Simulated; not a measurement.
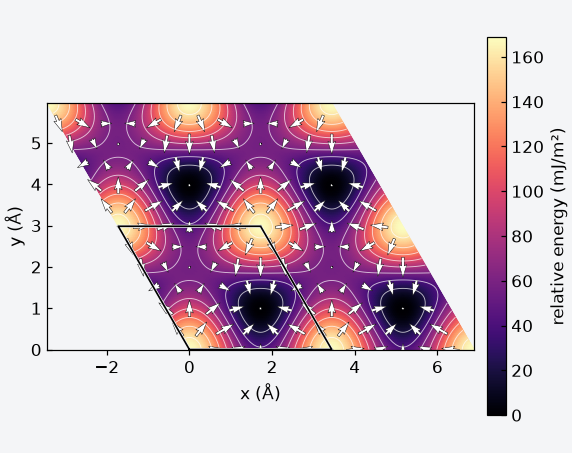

Energy landscape of a bilayer of two Te₂Mo sheets of the 1T type (6 atoms in the cell). The upper layer of a bilayer is slid over the lower one; relaxed at each slide: nothing; the origin of the map has Te6 above Te2; the distance between the facing planes is held at 3.73 Å. Places are given modulo a cell vector. The map is drawn in real space over the plane of the slide. The scan uses a 6 × 6 grid; 10 points were computed and 26 follow by symmetry. All energies are given in mJ/m² relative to the lowest grid point. At a held distance the lowest stacking need not be the one that binds best once the distance relaxes. The calculation used DFT PBE+D3(BJ), scalar-relativistic, plane waves, PAW. Settings: cutoff 420 eV, k-mesh 12×12×1, gaussian smearing 0.1 eV, no spin polarisation.

The picture shows a smooth colour map with a few white contour lines, arrows along the force (downhill), their lengths compressed, the outline of one cell of the 2 × 2 shown. Between grid points the surface is interpolated. 

Where are the wells?

Answer. The lowest grid point is at (4/6, 2/6) of the cell vectors. The highest grid point, (0/6, 0/6) of the cell vectors, lies 169 mJ/m² above the lowest. On the interpolated surface the easiest way out of the lowest well to its copy in the next cell or period passes a barrier of about 58 mJ/m². Facing atoms of the upper layer at the lowest point: Te above Mo of a deeper plane, the Mo behind them above Te; at the highest: Te above Te, the Mo behind them above Te.

The input of one point:

```yaml
crystal:
  lattice:
    - [3.4444289651, 0.0, 0.0]
    - [-1.7222144826, 2.9829629853, 0.0]
    - [0.0, 0.0, 25.0106133632]
  atoms:
    - { symbol: Mo, position: [0.0, 0.0, 0.2549978782] }
    - { symbol: Te, position: [0.3333333333, 0.6666666667, 0.3300721402] }
    - { symbol: Te, position: [0.6666666667, 0.3333333333, 0.1799236162] }
    - { symbol: Mo, position: [0.3333333333, 0.6666666667, 0.5542830886] }
    - { symbol: Te, position: [0.6666666667, 1.3333333333, 0.6293573506] }
    - { symbol: Te, position: [1.0, 1.0, 0.4792088266] }
basis:
  ecutwfc: 420
kpoints:
  mp_grid: { grid: [12, 12, 1] }
hamiltonian:
  xc: pbe
  pseudopotentials: { kind: paw, paw: { folder: soft_1 } }
  dispersion: d3bj
scf:
  occupations: { method: gaussian, width: 0.1 }
output:
  forces: true
  eigenvalues: true
efield:
  axis: 3
  dipole_correction: true
  ramp_width: 0.04
```

Each point was launched as `dft run input.yaml --threads 1 --pin off --max-ram 3072MiB --backend cpu --events-out ev --progress --plain --runs-dir out`. Time for the 10 points that were run: 5.2 min on 1 thread of Intel(R) Xeon(R) 6975P-C (Granite Rapids) (shared host).
